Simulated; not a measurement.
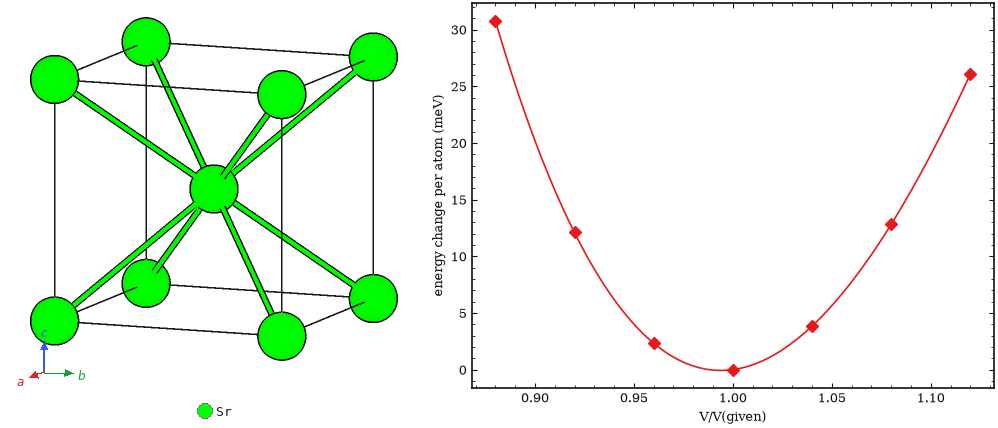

Plotted: energy change per atom against V/V(given) for Sr, space group Im-3m (No. 229). The conventional cell is drawn beside the plot.

The given structure:
```cif
data_structure
_symmetry_space_group_name_H-M 'P 1'
_symmetry_Int_Tables_number 1
_cell_length_a 4.0550
_cell_length_b 4.0550
_cell_length_c 4.0550
_cell_angle_alpha 109.471
_cell_angle_beta 109.471
_cell_angle_gamma 109.471
_cell_volume 51.33
loop_
_atom_site_label
_atom_site_type_symbol
_atom_site_fract_x
_atom_site_fract_y
_atom_site_fract_z
_atom_site_occupancy
Sr1 Sr 0.00000 0.00000 0.00000 1
```

Computed with an electronic-structure code: plane-wave DFT, scalar-relativistic PAW made under PBE with cores redone for the functional, no dispersion; the given relaxed cell is scaled uniformly, energy at zero smearing counts from the unscaled cell, pressure at the given Fermi-Dirac smearing is positive in compression. Level: PBEsol, no spin polarisation.

- wave cutoff: 420 eV
- smearing width: 0.1 eV
- k mesh: 11×11×11

V(given) is 51.33 Å³/atom.

This calculation gives: equilibrium volume 51.02 Å³/atom and bulk modulus 12.3 GPa.

Now the level changes from PBEsol to BLYP, each curve being scaled from that level's own relaxed cell. How do these quantities change?

The equilibrium volume rises from 51.02 to 55.31 Å³/atom (+8.4 %) and the bulk modulus falls from 12.3 to 10.5 GPa (−15 %).

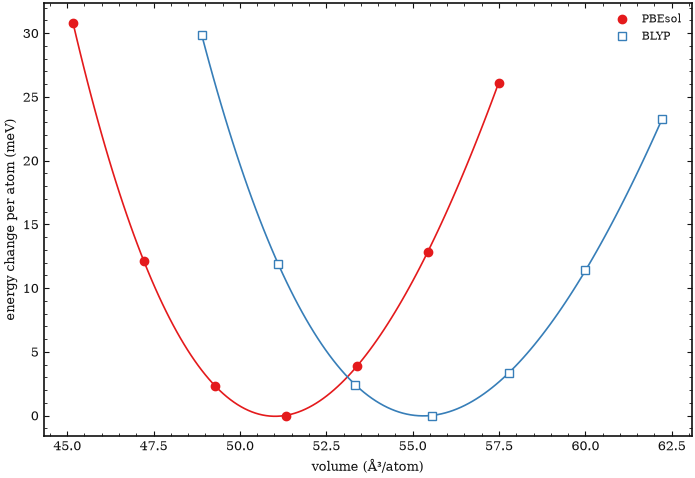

The two results together.

V0 and the bulk modulus come from third-order Birch–Murnaghan fits.

Wall time of the runs: BLYP equation of state (7 runs), 0.62 to 0.87 s each on 2 threads (processor not recorded); PBEsol equation of state (7 runs), 0.83 to 1.3 s each on 2 threads of Arm Neoverse V1. Launch command of the longest: `dft run input.yaml --threads 2 --pin off --max-ram 5120MiB --backend cpu --events-out ev --progress --plain --runs-dir out`. The times give a sense of scale, and aren't a controlled comparison. Some hosts were shared, so the times are rough. The program was a development build.
